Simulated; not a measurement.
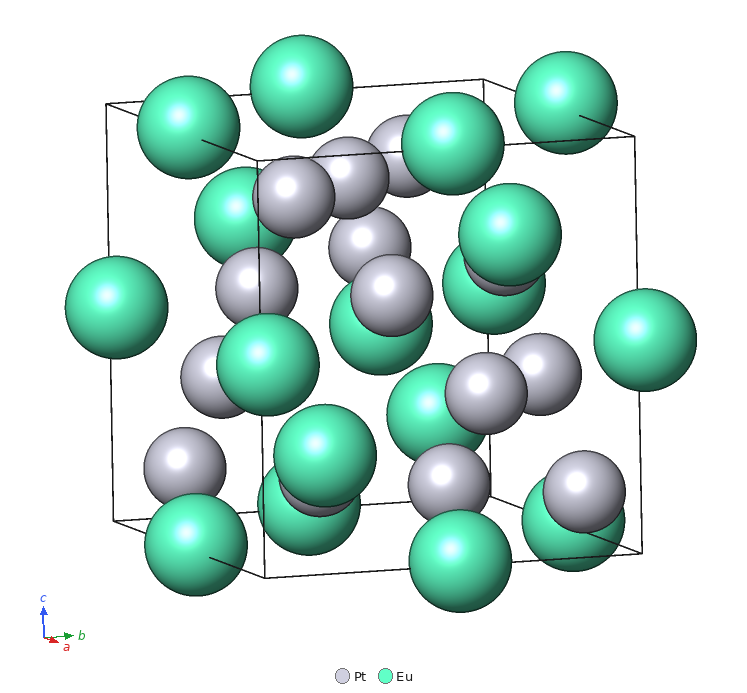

A spheres-only rendering, viewed slightly off an axis. Lines trace the edges of the drawn cell (a repeat of the simulation cell).

EuPt2, a = 7.52 Å, b = 7.40 Å, c = 7.63 Å, α = 89.69°, β = 92.80°, γ = 90.45°.

Level of theory and settings: DFT, PAW plane waves, PBE+U, plane waves to 420 eV, k-points about 0.37 Å⁻¹ apart, Fermi-Dirac smearing of 0.1 eV, U_eff = 5.43 eV on Eu f, collinear spins. The state is ferromagnetic, in a cell of 6 atoms.

Predict the gap.

No gap: in this calculation bands cross the Fermi level.

Which way would the volume go on relaxing?

The computed pressure is 23.2 GPa (compressed: it would expand). The stress isn't hydrostatic: its largest component is 25.2 GPa in size.

The geometry is that of a known structure type with the cell strained and the atoms shaken on purpose, without relaxation. It was run through an electronic-structure code as a DFT input.

At this level of theory the cell isn't at rest (compressed, at 23 GPa and force components up to 1.2 eV/Å), so its distances can differ from those at equilibrium, the more so the softer the solid, and its magnetic state may change on relaxation.

Timing: the run behind this (6 atoms in its input) took 45 s (wall time) on one thread (processor not recorded). The program was a development build.
